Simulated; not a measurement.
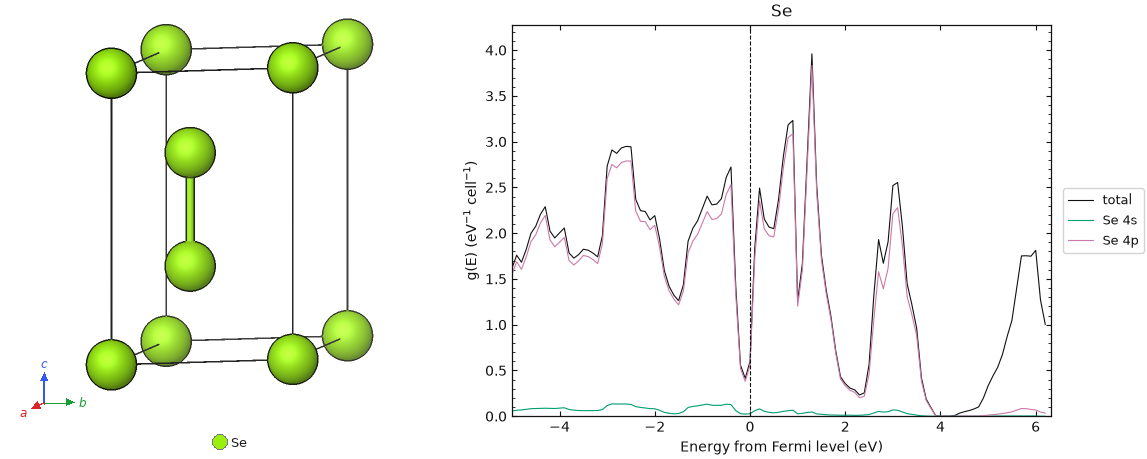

Describe the figure.

Density of states of Se, space group P-6m2 (No. 187), 3 atoms in the cell, beside the structure. DFT PBE, scalar-relativistic, plane waves, PAW, no spin polarisation, 12×12×8 k mesh, 420 eV cutoff. Energies are counted from the Fermi level. The partial curves are projected on Löwdin-orthogonalised atomic shells.

It is a metal. The density of states at the Fermi level isn't well fixed here: it changes fast, and within 0.3 eV it runs from 0.41 to 2.5 per eV and cell. The tallest peak in the window is at 1.3 eV; by projected weight it is Se 4p almost alone.

The structure is an invented one, so it need not be a known or stable phase.

Timing: the PBE single point behind this (3 atoms in its input) took 82 s of wall time on one thread of Arm Neoverse V1, with a peak memory of 0.49 GiB. The host was shared with other jobs. The program was a development build.
